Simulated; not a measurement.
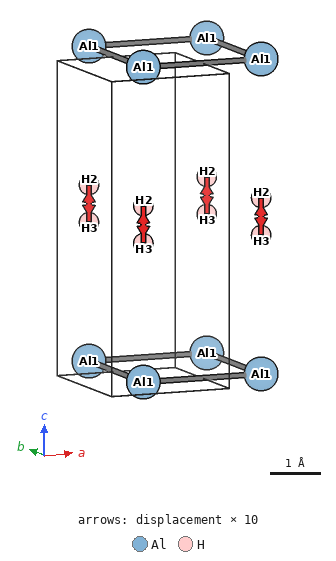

This is a relaxation of crystalline AlH$_{2}$ (a generated structure, set up in Pmmm). The starting structure is drawn; red arrows show the displacements (the part carried along by the change of the cell is left out), 10 times their true length.

Style: ball-and-stick. Shown: the cell of the calculation, repeated 2 × 2 × 1 with one cell outlined, slightly off an axis.

Computed with DFT PBE, scalar-relativistic, plane waves, PAW.

Input file:
```yaml
crystal:
  lattice:
    - [2.5728094986, 0.0, 0.0]
    - [0.0, 2.805841243, 0.0]
    - [0.0, 0.0, 6.4208910542]
  atoms:
    - { symbol: Al, position: [0.5, 0.5, 0.0] }
    - { symbol: H, position: [0.5, 0.5, 0.5591238408] }
    - { symbol: H, position: [0.5, 0.5, 0.4408761592] }
basis:
  ecutwfc: 420
kpoints:
  mp_grid: { grid: [18, 16, 8] }
hamiltonian:
  xc: pbe
scf:
  occupations: { method: gaussian, width: 0.1 }
output:
  forces: true
  stress: true
  eigenvalues: true
relax:
  adjacent_minimum: "off"
  f_tol: 0.01
  max_steps: 80
  cell: { stress_tol: 0.05 }
```

Command:
```bash
dft run input.yaml --threads 1 --pin off --max-ram 2560MiB --backend cpu --events-out ev --progress --plain --runs-dir out
```

Describe the change and its energy.

The largest moves relative to the cell, 0.066 Å, are those of H2 and H3. H3 goes along +c. Al stays in place. The volume changes by +15.1 %, with a 2.573 → 2.684 Å (+4.3 %), b 2.806 → 2.664 Å (−5.1 %), c 6.421 → 7.462 Å (+16.2 %). Among the contacts that change: Al1–Al1 2.806 → 2.664 Å, Al1–Al1 (another image) 2.573 → 2.684 Å, H2–H3 0.759 → 0.751 Å. The space group, which depends on the tolerance, stays Pmmm (No. 47). Over 12 accepted moves (15 points after the start) the energy falls by 10.3 meV per atom. The largest force component goes from 0.025 to 0.0037 eV/Å. The pressure goes from 0.08 to 0.01 GPa. At 3 points the geometry stayed and the basis and grid were re-selected for the new cell (energy shift of 1.6 meV per atom at most each time).

Cost: the PBE cell relaxation behind this (3 atoms in its input) took 2.1 min of wall time on one thread of Arm Neoverse V2, with a peak memory of 0.48 GiB. The host was shared with other jobs. The program was a development build.
